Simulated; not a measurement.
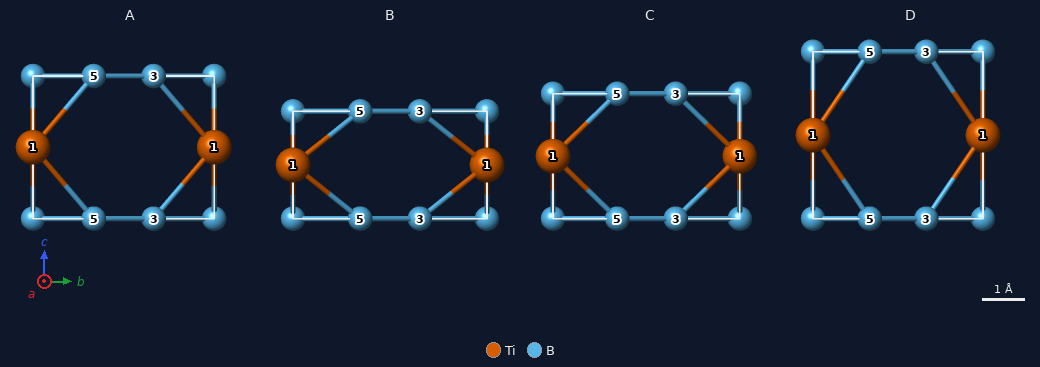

4 geometries from one relaxation of solid TiB$_{6}$ (a generated structure, set up in P6/mmm) (coarse preliminary run), in shuffled order. The picture is a ball-and-stick view of the cell of the calculation, seen along the a axis.

Computed with DFT PBE+D3(BJ), scalar-relativistic, plane waves, PAW. (plane-wave cutoff 420 eV; k-point mesh 6 × 6 × 4; occupations gaussian; smearing width 0.1 eV; no spin polarisation; cell and atoms relaxed; force threshold 0.04 eV/Å; at most 70 steps)

> Put them in the order of the run, from the start to the converged end.

D, A, C, B. They are steps 0, 3, 7, 16, at +2.622 eV per cell of the calculation, +0.509 eV per cell of the calculation, +0.294 eV per cell of the calculation relative to the last. The energy falls by 2.622 eV per cell of the calculation in 13 accepted moves (16 points after the start). The largest force component goes from 0.28 to 0.0077 eV/Å. Pressure: 16.09 GPa at the start and 0.03 GPa at the end. The line search rejected the trial step at point 10 of the run, counted from 0. At 2 points the geometry stayed and the basis and grid were re-selected for the new cell (energy shift of 62.0 meV per cell of the calculation at most each time). The largest moves relative to the cell, 0.069 Å, are those of B atoms. Ti stays in place. The volume changes by −16.2 %, with a = b 4.702 → 5.366 Å (+14.1 %), c 3.998 → 2.570 Å (−35.7 %). Near-neighbour distances that change, for instance: Ti–Ti 3.998 → 2.570 Å, B–B 1.567 → 1.858 Å, B–Ti 2.540 → 2.259 Å, B–B 1.567 → 1.650 Å. Bond angles that change, for instance: Ti–B–Ti 103.8° → 69.3°, Ti–B–B 128.1° → 145.3°, Ti–B–B 72.0° → 65.7°. The space group stays P6/mmm (No. 191). The run took 55 s on 1 thread of Intel(R) Xeon(R) Platinum 8259CL CPU @ 2.50GHz (Skylake/Cascade Lake), with other jobs on the host, peak memory 0.49 GiB.

Limits of the set-up: the k-point mesh may be coarse for a cell with partly filled bands.
